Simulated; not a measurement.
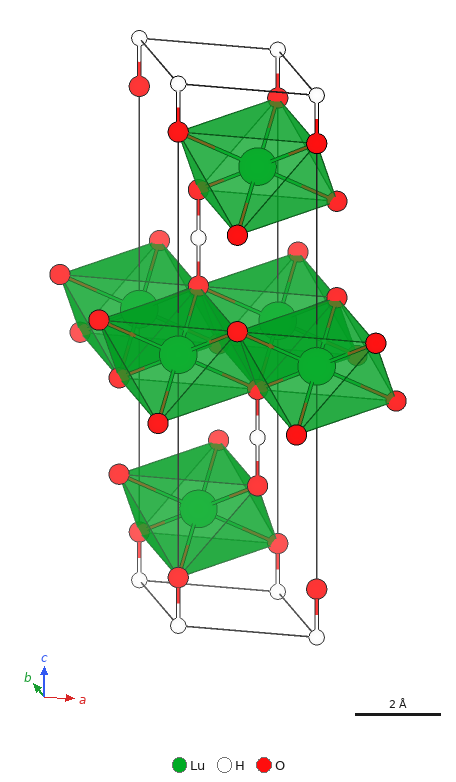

**Figure 1.** The starting structure (polyhedral view of the cell 3 times as large as that of the calculation, set on its symmetry axes, seen slightly off an axis; polyhedra are completed across the faces of the cell).

**Geometry relaxation, with input and output: LuHO₂**

System: LuHO₂ (4 atoms in the cell).
Method: DFT, r2SCAN+rVV10, plane waves, PAW, no spin polarisation.

The structure was built on a prototype by a generator; it need not be a known phase. The geometry comes from this level: PBEsol.

Output
```
basis.fft_grid_basis auto: the FFT boxes are laid along the combinations [[1, 0, -1], [0, 1, -1], [0, 0, 1]] of the cell's own vectors, 3.396, 3.396 and 4.957 Å long. The dense box has 30×30×45 points. Along the cell's own vectors, as sized, it would have 45×45×45, 2.25 times as many. Of the 12 symmetry operations that the crystal satisfies within crystal.symmetry.tolerance (time reversal apart; of a slab, those that keep its plane) the dense box along the cell's own vectors carries 12, and the one as laid loses 8 of those. basis.fft_grid_basis: typed keeps the cell's own vectors: state it where this run's energies or levels are differenced outside the engine with another run's, or held beside a run that keeps those vectors.
Engine: dft, x86_64-unknown-linux-gnu
Pseudopotentials: kind: paw
Pseudopotential: Lu, paw, valence charge 25, recommended cutoff 500 eV (meta_gga), Lu.paw
Pseudopotential: H, paw, valence charge 1, recommended cutoff 500 eV (meta_gga), H.paw
Pseudopotential: O, paw, valence charge 6, recommended cutoff 500 eV (meta_gga), O.paw
Functional definition: r2SCAN+rVV10
  parameter k0 = 0.174
  parameter k1 = 0.065
  parameter a1 = 4.9479
  exchange = r2scan_x(k0 = k0, k1 = k1, a1 = a1)
  correlation = r2scan_c + rvv10(11.95, 0.0093)
Crystal: 4 atoms, lattice volume = 45.459 Å³
Basis set: ecut = 500 eV, 1163 PW (Γ), FFT grids on a1−a3, a2−a3, a3, exchange–correlation on 120×120×180 points (64 copies of the dense FFT grid, shifted against one another)
Bands: 23, of which v1, the nominal top of the filled ones, is band 19 counted from 1 (18 counted from 0)
Symmetry: 12 space group operations
Space group: R-3m (ITA 166), of the structure as read, at distance tolerance 3.6e-5 Å
k-points: 65 of 512
Non-local potential: Lu, projectors of the file, l = 0: 3, l = 1: 2, l = 2: 2, l = 3: 3
Non-local potential: H, projectors of the file, l = 0: 2, l = 1: 1
Non-local potential: O, projectors of the file, l = 0: 2, l = 1: 2, l = 2: 1
PAW form: soft (Blöchl's): semilocal exchange-correlation on the pseudo side does not see the compensation charge
rVV10 density: all electrons in the spheres
PAW frozen core: Lu, regenerated for the run's functional (the file was generated under x = pbe(κ = 0.804, μ = 0.2195149727645171), c = pbe(β = 0.06672455060314922))
PAW frozen core: O, regenerated for the run's functional (the file was generated under x = pbe(κ = 0.804, μ = 0.2195149727645171), c = pbe(β = 0.06672455060314922))
PAW one-centre angular grid: Lu, 974 points (default); XC on 160 Gauss nodes
PAW one-centre angular grid: H, 302 points (default); XC on 160 Gauss nodes
PAW one-centre angular grid: O, 302 points (default); XC on 160 Gauss nodes
Initial density: superposition of atomic densities (neutral atoms: chi_scale 0, normalization atom), corrected by the library's trained network
Initial wavefunctions: pseudopotential atomic-orbital guess
Functional: x = r2scan, c = r2scan + rvv10(b = 11.95, C = 0.0093); τ floored in thin density (d = 2e-4 eV/Å³)
SCF iter   1: F=—  HF=-15899.120562 eV  |F-HF|=—  |Δ(HF+E_count)|=         —  Δρ=8.56e-3  dr2=1.67e-2  dr2_τ=1.49e-1  ethr=1.77e-3  ⟨swp⟩=5.0  Hψ=7767  notcnv=0
preconditioner: auto → none  [insulator: Δε(μ)=4.489 eV  Ē_g=15.415 eV  σ=0.030 eV  W_gap=1.00  n_scr=14 (ndim 8)  ℏωp=33.0 eV  f_vac=0.176  D(μ)=0.00/eV (n_scr^D=0)  ε∞_Penn≈5.6]
SCF iter   2: F=—  HF=-15899.187515 eV  |F-HF|=—  |Δ(HF+E_count)|=   6.70e-2  Δρ=7.06e-3  dr2=1.57e-2  dr2_τ=3.32e-3  ethr=4.39e-5  ⟨swp⟩=4.8  Hψ=5456  notcnv=0
SCF iter   3: F=—  HF=-15899.174404 eV  |F-HF|=—  |Δ(HF+E_count)|=   1.31e-2  Δρ=3.28e-3  dr2=1.46e-3  dr2_τ=2.88e-4  ethr=4.13e-5  ⟨swp⟩=3.0  Hψ=3232  notcnv=0
SCF iter   4: F=—  HF=-15899.174736 eV  |F-HF|=—  |Δ(HF+E_count)|=   3.32e-4  Δρ=7.68e-4  dr2=1.74e-4  dr2_τ=4.00e-5  ethr=3.85e-6  ⟨swp⟩=2.8  Hψ=3335  notcnv=0
SCF iter   5: F=—  HF=-15899.174720 eV  |F-HF|=—  |Δ(HF+E_count)|=   1.66e-5  Δρ=2.24e-4  dr2=1.69e-5  dr2_τ=2.24e-6  ethr=4.59e-7  ⟨swp⟩=2.0  Hψ=2483  notcnv=0
SCF iter   6: F=—  HF=-15899.174718 eV  |F-HF|=—  |Δ(HF+E_count)|=   1.70e-6  Δρ=9.12e-5  dr2=3.20e-6  dr2_τ=2.35e-7  ethr=4.43e-8  ⟨swp⟩=2.0  Hψ=2670  notcnv=0
SCF iter   7: F=—  HF=-15899.174718 eV  |F-HF|=—  |Δ(HF+E_count)|=   2.07e-7  Δρ=1.78e-5  dr2=1.01e-7  dr2_τ=1.88e-8  ethr=2.63e-10  ⟨swp⟩=4.9  Hψ=8378  notcnv=0
SCF iter   8: F=-15899.174718 eV  HF=-15899.174718 eV  |F-HF|=3.87e-8  |Δ(HF+E_count)|=   1.33e-8  Δρ=8.38e-6  dr2=3.28e-8  dr2_τ=1.59e-9  ethr=2.63e-10  ⟨swp⟩=4.8  Hψ=5573  notcnv=0
SCF 1 converged in 8 iterations: F = -15899.174718 eV  dr2 = 3.28e-8
  greatest PAW one-centre occupation: 0.996 electrons in one spin orbital (limit 2), on the Lu atom at site 0 (counted from 0), in its partial waves of l = 0
relax step   1: F+E_penalty+E_count = -15899.17471774 eV  Δ(F+E_penalty+E_count) = +0.000e0 eV  max|allowed force component| = 1.608e-1 eV/Å  Δτ_max = 0.0000 Å  P = -0.154 GPa  Ω = 45.459 Å³  (8 SCF iters, dr2 threshold 1.00e-7 eV, accepted)
Crystal: 4 atoms, lattice volume = 45.490 Å³
rVV10 density: all electrons in the spheres
Initial density: handed on by an earlier stage of this run
Initial wavefunctions: those handed on with the density
iter 1 solved again at ethr=3.29e-7 eV; its pass at ethr=3.10e-3 eV (dr2=1.25e-4 eV) is discarded
SCF iter   1: F=—  HF=-15899.175453 eV  |F-HF|=—  |Δ(HF+E_count)|=         —  Δρ=5.74e-4  dr2=1.17e-4  dr2_τ=4.94e-4  ethr=3.29e-7  ⟨swp⟩=3.7  Hψ=10416  notcnv=0
automatic band count: iteration 1 solves 22 bands in place of 23: the levels show a gap, and the empty bands left out lie too high to hold charge; the band table lists the bands solved (type scf.n_extra_bands for more)
preconditioner: auto → none  [insulator: Δε(μ)=4.321 eV  Ē_g=14.665 eV  σ=0.030 eV  W_gap=1.00  n_scr=14 (ndim 8)  ℏωp=33.0 eV  f_vac=0.175  D(μ)=0.00/eV (n_scr^D=0)  ε∞_Penn≈6.1]
SCF iter   2: F=—  HF=-15899.175666 eV  |F-HF|=—  |Δ(HF+E_count)|=   2.13e-4  Δρ=3.35e-4  dr2=3.34e-5  dr2_τ=5.69e-6  ethr=3.09e-7  ⟨swp⟩=2.0  Hψ=2665  notcnv=0
SCF iter   3: F=—  HF=-15899.175659 eV  |F-HF|=—  |Δ(HF+E_count)|=   6.58e-6  Δρ=1.39e-4  dr2=3.96e-6  dr2_τ=5.56e-7  ethr=8.78e-8  ⟨swp⟩=2.0  Hψ=2403  notcnv=0
SCF iter   4: F=—  HF=-15899.175660 eV  |F-HF|=—  |Δ(HF+E_count)|=   4.76e-7  Δρ=4.81e-5  dr2=3.71e-7  dr2_τ=6.78e-8  ethr=1.05e-9  ⟨swp⟩=4.6  Hψ=7600  notcnv=0
SCF iter   5: F=-15899.175660 eV  HF=-15899.175660 eV  |F-HF|=8.79e-9  |Δ(HF+E_count)|=   2.32e-8  Δρ=1.64e-5  dr2=3.71e-8  dr2_τ=9.70e-9  ethr=9.76e-10  ⟨swp⟩=5.2  Hψ=6618  notcnv=0
SCF 2 converged in 5 iterations: F = -15899.175660 eV  dr2 = 3.71e-8
relax step   2: F+E_penalty+E_count = -15899.17565967 eV  Δ(F+E_penalty+E_count) = -9.419e-4 eV  max|allowed force component| = 5.574e-2 eV/Å  Δτ_max = 0.0011 Å  P = -0.224 GPa  Ω = 45.490 Å³  energy of the carried Pulay correction = -2.157e-5 eV  (5 SCF iters, dr2 threshold 4.00e-7 eV, accepted)
Crystal: 4 atoms, lattice volume = 45.418 Å³
rVV10 density: all electrons in the spheres
iter 1 solved again at ethr=7.32e-8 eV; its pass at ethr=3.10e-3 eV (dr2=2.78e-5 eV) is discarded
SCF iter   1: F=—  HF=-15899.175746 eV  |F-HF|=—  |Δ(HF+E_count)|=         —  Δρ=3.08e-4  dr2=2.08e-5  dr2_τ=6.38e-4  ethr=7.32e-8  ⟨swp⟩=2.2  Hψ=9391  notcnv=0
automatic band count: iteration 1 solves 22 bands in place of 23: the levels show a gap, and the empty bands left out lie too high to hold charge; the band table lists the bands solved (type scf.n_extra_bands for more)
preconditioner: auto → none  [insulator: Δε(μ)=4.337 eV  Ē_g=14.675 eV  σ=0.030 eV  W_gap=1.00  n_scr=14 (ndim 8)  ℏωp=33.1 eV  f_vac=0.174  D(μ)=0.00/eV (n_scr^D=0)  ε∞_Penn≈6.1]
SCF iter   2: F=—  HF=-15899.175846 eV  |F-HF|=—  |Δ(HF+E_count)|=   1.01e-4  Δρ=1.45e-4  dr2=3.52e-6  dr2_τ=9.16e-7  ethr=5.48e-8  ⟨swp⟩=2.0  Hψ=2665  notcnv=0
SCF iter   3: F=—  HF=-15899.175847 eV  |F-HF|=—  |Δ(HF+E_count)|=   1.10e-6  Δρ=6.62e-5  dr2=7.53e-7  dr2_τ=1.29e-7  ethr=9.26e-9  ⟨swp⟩=2.0  Hψ=2386  notcnv=0
SCF iter   4: F=-15899.175848 eV  HF=-15899.175848 eV  |F-HF|=7.03e-8  |Δ(HF+E_count)|=   4.62e-7  Δρ=1.55e-5  dr2=8.26e-8  dr2_τ=1.07e-8  ethr=8.99e-10  ⟨swp⟩=5.4  Hψ=6619  notcnv=0
SCF 3 converged in 4 iterations: F = -15899.175848 eV  dr2 = 8.26e-8
relax step   3: F+E_penalty+E_count = -15899.17584789 eV  Δ(F+E_penalty+E_count) = -1.882e-4 eV  max|allowed force component| = 1.531e-2 eV/Å  Δτ_max = 0.0026 Å  P = -0.025 GPa  Ω = 45.418 Å³  energy of the carried Pulay correction = +2.913e-5 eV  (4 SCF iters, dr2 threshold 3.42e-7 eV, accepted)
Crystal: 4 atoms, lattice volume = 45.415 Å³
rVV10 density: all electrons in the spheres
iter 1 solved again at ethr=3.41e-9 eV; its pass at ethr=3.10e-3 eV (dr2=1.30e-6 eV) is discarded
SCF iter   1: F=—  HF=-15899.175858 eV  |F-HF|=—  |Δ(HF+E_count)|=         —  Δρ=6.51e-5  dr2=1.34e-6  dr2_τ=4.29e-5  ethr=3.41e-9  ⟨swp⟩=3.2  Hψ=10278  notcnv=0
automatic band count: iteration 1 solves 22 bands in place of 23: the levels show a gap, and the empty bands left out lie too high to hold charge; the band table lists the bands solved (type scf.n_extra_bands for more)
preconditioner: auto → none  [insulator: Δε(μ)=4.325 eV  Ē_g=14.670 eV  σ=0.030 eV  W_gap=1.00  n_scr=14 (ndim 8)  ℏωp=33.1 eV  f_vac=0.174  D(μ)=0.00/eV (n_scr^D=0)  ε∞_Penn≈6.1]
SCF iter   2: F=—  HF=-15899.175862 eV  |F-HF|=—  |Δ(HF+E_count)|=   4.03e-6  Δρ=3.08e-5  dr2=1.64e-7  dr2_τ=3.36e-8  ethr=3.41e-9  ⟨swp⟩=2.0  Hψ=2665  notcnv=0
SCF iter   3: F=—  HF=-15899.175862 eV  |F-HF|=—  |Δ(HF+E_count)|=   5.33e-8  Δρ=1.52e-5  dr2=6.09e-8  dr2_τ=1.02e-8  ethr=4.31e-10  ⟨swp⟩=2.0  Hψ=2600  notcnv=0
SCF iter   4: F=-15899.175862 eV  HF=-15899.175862 eV  |F-HF|=2.63e-9  |Δ(HF+E_count)|=   1.59e-8  Δρ=5.98e-6  dr2=4.67e-9  dr2_τ=9.82e-10  ethr=3.86e-11  ⟨swp⟩=4.1  Hψ=7812  notcnv=0
SCF 4 converged in 4 iterations: F = -15899.175862 eV  dr2 = 4.67e-9
relax step   4: F+E_penalty+E_count = -15899.17586231 eV  Δ(F+E_penalty+E_count) = -1.442e-5 eV  max|allowed force component| = 7.258e-6 eV/Å  Δτ_max = 0.0007 Å  P = +0.002 GPa  Ω = 45.415 Å³  energy of the carried Pulay correction = +3.116e-5 eV  (4 SCF iters, dr2 threshold 1.47e-8 eV, accepted)
rVV10 density: all electrons in the spheres
Initial wavefunctions: pseudopotential atomic-orbital guess (no wavefunctions were taken with the density)
iter 1 solved again at ethr=1.61e-8 eV; its pass at ethr=3.10e-3 eV (dr2=6.12e-6 eV) is discarded
SCF iter   1: F=—  HF=-15899.175815 eV  |F-HF|=—  |Δ(HF+E_count)|=         —  Δρ=1.29e-5  dr2=9.47e-9  dr2_τ=3.18e-8  ethr=1.61e-8  ⟨swp⟩=4.0  Hψ=12849  notcnv=0
preconditioner: auto → none  [insulator: Δε(μ)=4.325 eV  Ē_g=15.179 eV  σ=0.030 eV  W_gap=1.00  n_scr=14 (ndim 8)  ℏωp=33.1 eV  f_vac=0.174  D(μ)=0.00/eV (n_scr^D=0)  ε∞_Penn≈5.7]
SCF iter   2: F=—  HF=-15899.175815 eV  |F-HF|=—  |Δ(HF+E_count)|=   1.77e-7  Δρ=6.81e-6  dr2=3.13e-9  dr2_τ=3.71e-9  ethr=2.49e-11  ⟨swp⟩=3.0  Hψ=3276  notcnv=0
SCF iter   3: F=—  HF=-15899.175815 eV  |F-HF|=—  |Δ(HF+E_count)|=   3.17e-9  Δρ=2.94e-6  dr2=9.53e-10  dr2_τ=6.60e-10  ethr=8.24e-12  ⟨swp⟩=2.0  Hψ=2609  notcnv=0
SCF iter   4: F=—  HF=-15899.175815 eV  |F-HF|=—  |Δ(HF+E_count)|=  4.09e-10  Δρ=3.67e-7  dr2=4.45e-11  dr2_τ=3.91e-12  ethr=2.51e-12  ⟨swp⟩=2.0  Hψ=2609  notcnv=0
SCF iter   5: F=-15899.175815 eV  HF=-15899.175815 eV  |F-HF|=1.82e-12  |Δ(HF+E_count)|=  1.46e-11  Δρ=1.32e-7  dr2=3.07e-12  dr2_τ=4.14e-13  ethr=1.00e-12  ⟨swp⟩=5.0  Hψ=6671  notcnv=0
SCF 5 converged in 5 iterations: F = -15899.175815 eV  dr2 = 3.07e-12
relax step   5: F+E_penalty+E_count = -15899.17581527 eV  Δ(F+E_penalty+E_count) = +4.704e-5 eV  max|allowed force component| = 1.068e-4 eV/Å  Δτ_max = 0.0000 Å  P = +0.003 GPa  Ω = 45.415 Å³  stress off target by 1.10e-2 GPa  SCF on the basis re-selected at this cell (its energy is not comparable with the rows above)  (5 SCF iters)
```

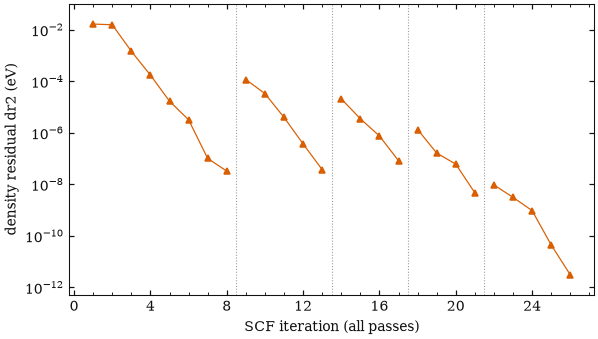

**Figure 2.** Convergence of the self-consistent field: density residual dr2 against the SCF iteration. The dotted lines part the SCF passes of the relaxation: geometry steps, rejected trials and re-solves on a re-selected basis. The 5 passes take 4 to 8 iterations each, 26 in all.

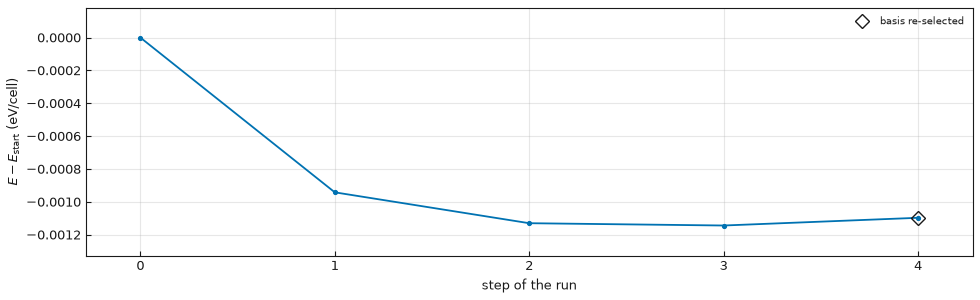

**Figure 3.** Progress of the relaxation, step by step (the first geometry is step 0 here and step 1 in the log). After 3 geometry steps the energy has fallen by 1.1 meV per cell of the calculation. The largest force component goes from 0.16 to 0.00011 eV/Å. The pressure goes from −0.15 to 0.00 GPa. The atoms keep their places relative to the cell (all moves are under 0.005 Å). A last SCF at the same geometry on a re-selected plane-wave basis shifts the energy by +0.0 meV per cell of the calculation.

```
basis re-selected at this cell: Δ(F+E_penalty+E_count) = +4.704e-5 eV, ΔP = +0.002 GPa vs the last step (what re-selecting the basis moved, of the pressure what is left beyond the Pulay correction that the steps carried, after the strain that the cell walked since its last selection, with what the two solves' SCF thresholds leave and, on support functions, any second-order correction that the steps lacked; it is no measure of the basis error at this ecutwfc). This SCF's stress stands 1.10e-2 GPa from its target on what of the cell is left free (relax.cell.stress_tol is 5.00e-2 GPa) and its largest allowed force component is 1.07e-4 eV/Å (relax.f_tol is 1.00e-2 eV/Å): within both
SCF converged after 5 iterations
Free energy (F): -15899.175815 eV
Harris-Foulkes:  -15899.175815 eV  (|F-HF|=1.82e-12)
Internal energy: -15899.175815 eV  (E = F + TS)
E sigma→0 (E₀):  -15899.175815 eV
Fermi energy:    10.872606 eV
--- Per-component energies (eV) ---
  E_band       = -56.672668
  E_kinetic    = 788.597605
  E_local      = -8189.566048  (includes V_loc(G=0)·N_el)
  E_nonlocal   = 667.057725
  E_hartree    = 3439.013856
  E_xc         = -369.224850
  E_vxc        = -519.134802  (∫ρ·V_xc dr)
  E_paw        = -7704.595866  (= ΣΔE_a)
  E_vpaw       = 287.623921  (= ΣTr[D̂ρ^β])
  E_aug_tail   = 0.001377  (compensation charges beyond the density's cutoff)
  E_vtau       = 30.719822  (kinetic-family band-sum trace: ∫τ·v_τ [+ j·A + Jᵃ·Aᵃ] dr)
  E_ewald      = -4531.073256
  E_core_change = 0.613641  (= ΣΔE_core)
  E_smearing   = -0.000000  (= −TS)
  E_closure    = -0.000000  (closes the sum)
  Σ components = -15899.175815   (vs F -15899.175815, Δ=0.00e0)
--- Forces (eV/Å), atoms counted from 1 ---
  atom   1  Lu     0.00000000     0.00000000     0.00000000
  atom   2  H      0.00000000     0.00000000    -0.00000000
  atom   3  O      0.00000000    -0.00000000    -0.00010676
  atom   4  O     -0.00000000     0.00000000     0.00010676
  max |Σ_I F_I| component: 1.39e-17 eV/Å
--- Stress (GPa, compression-positive) ---
       -0.000559       0.000000       0.000000
        0.000000      -0.000559       0.000000
        0.000000       0.000000       0.010972
  P = ⅓ Tr σ = 0.0033 GPa (0.033 kbar)
--- Relaxed structure (4 steps of the walk, 4 accepted, 1 SCFs on fresh bases) ---
  F+E_penalty+E_count = -15899.17581527 eV   max|allowed force component| = 1.068e-4 eV/Å   (the final SCF, on the basis selected at the relaxed cell)
  cell:  # Å, volume = 45.4155 Å³
    - [1.6994106106758267, 0.9811551748968166, 4.5395904338197095]
    - [-1.6994106106758267, 0.9811551748968166, 4.5395904338197095]
    - [1.001266626746674e-33, -1.9623103457153663, 4.539590434701159]
  atoms:
    - { symbol: Lu, position: [0.5, 0.5, 0.5] }
    - { symbol: H, position: [3.968977282003271e-21, 3.9689772820032e-21, 3.968977316037485e-21] }
    - { symbol: O, position: [0.911275697995364, 0.911275697995364, 0.9112756979953639] }
    - { symbol: O, position: [0.08872430200463594, 0.08872430200463594, 0.08872430200463594] }
```

Trajectory as extended XYZ (Å, eV, eV/Å), 5 frames, from step=1 to step=5
```
4
Lattice="1.6978 0.9802 4.5528 -1.6978 0.9802 4.5528 0.0000 -1.9604 4.5528" Properties=species:S:1:pos:R:3:forces:R:3 step=1 energy=-15899.17472 pressure_GPa=-0.15
Lu    0.0000    0.0000    6.8292    0.0000   0.0000   0.0000
H     0.0000    0.0000    0.0000    0.0000   0.0000   0.0000
O     0.0000    0.0000   12.4436    0.0000   0.0000   0.1608
O     0.0000    0.0000    1.2149    0.0000   0.0000  -0.1608
4
Lattice="1.7006 0.9818 4.5408 -1.7006 0.9818 4.5408 0.0000 -1.9637 4.5408" Properties=species:S:1:pos:R:3:forces:R:3 step=2 energy=-15899.17566 pressure_GPa=-0.22
Lu    0.0000    0.0000    6.8112    0.0000   0.0000   0.0000
H     0.0000    0.0000    0.0000    0.0000   0.0000   0.0000
O     0.0000    0.0000   12.4118    0.0000   0.0000   0.0557
O     0.0000    0.0000    1.2105    0.0000   0.0000  -0.0557
4
Lattice="1.6991 0.9810 4.5413 -1.6991 0.9810 4.5413 0.0000 -1.9620 4.5413" Properties=species:S:1:pos:R:3:forces:R:3 step=3 energy=-15899.17585 pressure_GPa=-0.02
Lu    0.0000    0.0000    6.8120    0.0000   0.0000   0.0000
H     0.0000    0.0000    0.0000    0.0000   0.0000   0.0000
O     0.0000    0.0000   12.4158    0.0000   0.0000  -0.0153
O     0.0000    0.0000    1.2081    0.0000   0.0000   0.0153
4
Lattice="1.6994 0.9812 4.5396 -1.6994 0.9812 4.5396 0.0000 -1.9623 4.5396" Properties=species:S:1:pos:R:3:forces:R:3 step=4 energy=-15899.17586 pressure_GPa=0.00
Lu    0.0000    0.0000    6.8094    0.0000   0.0000   0.0000
H     0.0000    0.0000    0.0000    0.0000   0.0000   0.0000
O     0.0000    0.0000   12.4105    0.0000   0.0000   0.0000
O     0.0000    0.0000    1.2083    0.0000   0.0000   0.0000
4
Lattice="1.6994 0.9812 4.5396 -1.6994 0.9812 4.5396 0.0000 -1.9623 4.5396" Properties=species:S:1:pos:R:3:forces:R:3 step=5 energy=-15899.17582 pressure_GPa=0.00
Lu    0.0000    0.0000    6.8094    0.0000   0.0000   0.0000
H     0.0000    0.0000    0.0000    0.0000   0.0000   0.0000
O     0.0000    0.0000   12.4105    0.0000   0.0000  -0.0001
O     0.0000    0.0000    1.2083    0.0000   0.0000   0.0001
```

This output came from the following input.

The input
```yaml
crystal:
  lattice:
    - [1.6977586662, 0.9802014243, 4.5528192457]
    - [-1.6977586662, 0.9802014243, 4.5528192457]
    - [0.0, -1.9604028446, 4.5528192466]
  atoms:
    - { symbol: Lu, position: [0.5, 0.5, 0.5] }
    - { symbol: H, position: [0.0, 0.0, 0.0] }
    - { symbol: O, position: [0.911053134, 0.911053134, 0.911053134] }
    - { symbol: O, position: [0.088946866, 0.088946866, 0.088946866] }
kpoints:
  mp_grid: { grid: [8, 8, 8] }
hamiltonian:
  xc: r2scan
  dispersion: rvv10
scf:
  occupations: { method: fermi_dirac, width: 0.03 }
relax:
  f_tol: 0.01
  cell: {}
  max_steps: 120
```

Launched with:
```bash
dft run input.yaml --threads 2 --pin off --max-ram 2211MiB --backend cpu --events-out ev --progress --plain --runs-dir out
```

Key numbers

| quantity | value |
| --- | --- |
| outcome | converged |
| space group (tolerance 0.01 Å) | R-3m (166) |
| electrons treated | 38 |
| free energy | −15899.1758 eV |
| Fermi energy | 10.873 eV |
| pressure | 0.00 GPa |
| final volume | 45.42 Å³ |
| largest force (length of the vector) at the end | under 0.001 eV/Å |
| final cell | a = 4.946 Å, b = 4.946 Å, c = 4.946 Å, α = 40.20°, β = 40.20°, γ = 40.20° |
| hardware | 2 threads of INTEL XEON PLATINUM @ 2.10GHz (Emerald Rapids), 24 GiB of memory available, shared host |
| wall time | 24 s (CPU time 47 s) |
| peak memory | 0.66 GiB |
